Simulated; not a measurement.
System: Mo, space group P6/mmm (No. 191).

Structure:
```
Mo
1.0
     4.59398    0.00000    0.00000
    -2.29699    3.97850    0.00000
     0.00000    0.00000    2.51861
Mo
3
Direct
  0.00000 0.00000 0.00000
  0.33333 0.66667 0.50000
  0.66667 0.33333 0.50000
```

How it was computed, with an electronic-structure code: plane-wave DFT, scalar-relativistic PAW made under PBE with cores redone for the functional, no dispersion; the given relaxed cell is scaled uniformly, energy at zero smearing counts from the unscaled cell, pressure at the given Fermi-Dirac smearing is positive in compression. Level: LDA, no spin polarisation.

wave cutoff 420 eV; smearing width 0.1 eV; k mesh 9×9×14.

V(given) is 15.34 Å³/atom.

Predict the energy change per atom and pressure against V/V(given). The V/V(given) takes the values 0.88, 0.92, 0.96, 1.00, 1.04, 1.08, 1.12.

A third-order Birch–Murnaghan fit gives V0 = 15.34 Å³/atom, B0 = 269 GPa and B′ = 4.1. The energy change per atom is 229 meV at V/V(given) 0.88 and 154 meV at 1.12; the lowest computed point is at V/V(given) 1.00 (0 meV), and no other minimum shows. The pressure falls from 44.68 GPa at V/V(given) 0.88 to −23.93 GPa at 1.12, and changes sign near 1.00.

| V/V(given) | energy change per atom (meV) | pressure (GPa) |
| --- | --- | --- |
| 0.88 | 229 | 44.68 |
| 0.92 | 94 | 26.66 |
| 0.96 | 22 | 12.01 |
| 1.00 | 0 | 0.08 |
| 1.04 | 20 | −9.63 |
| 1.08 | 73 | −17.52 |
| 1.12 | 154 | −23.93 |

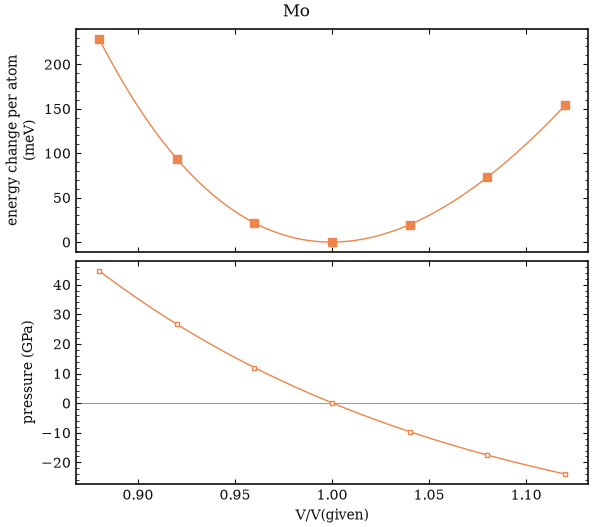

Run times: 7 timed runs behind this (inputs of 3 atoms) took 1.3 to 2.1 s of wall time each (median 1.8 s), on 2 threads (processor not recorded). The program was a development build.
